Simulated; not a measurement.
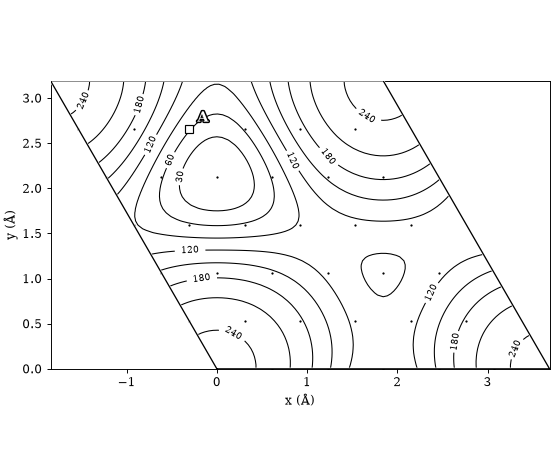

A bilayer of two TiTe₂ sheets of the 1H type, the upper one turned by 180 degrees about the normal (6 atoms in the cell). The upper layer of a bilayer is slid over the lower one; relaxed at each slide: the heights of all atoms; the origin of the map has Te6 above Te2. Places are given modulo a cell vector. The map is drawn in real space over the plane of the slide. The grid has 6 × 6 points; 10 points were computed and 26 follow by symmetry. Energies: mJ/m², counted from the lowest grid point. All numbers below come from DFT PBE+D3(BJ), scalar-relativistic, plane waves, PAW. Settings: cutoff 420 eV, k-mesh 9×9×1, gaussian smearing 0.05 eV, no spin polarisation.

In the figure: contour lines labelled in mJ/m², dots at the grid points, the outline of one cell of the plane, the point A. Between grid points the surface is interpolated.

Which way does the force act at A, and how strong is it?

A, at (2/6, 5/6) of the cell vectors, is not a stationary point. The computed force is 0.14 eV/Å in the plane, pointing down and right in the picture (components 0.10 and −0.09 eV/Å, for the cell of 11.77 Å², or 184 mJ/m² for each Å).

Time and hardware: the run behind this (6 atoms in its input) needed 28 min on one thread of Intel Xeon Platinum 8488C (Sapphire Rapids). The command was `dft run input.yaml --threads 1 --pin off --max-ram 3072MiB --backend cpu --events-out ev --progress --plain --runs-dir out`. The host was shared, so the time is rough. The program was a development build.
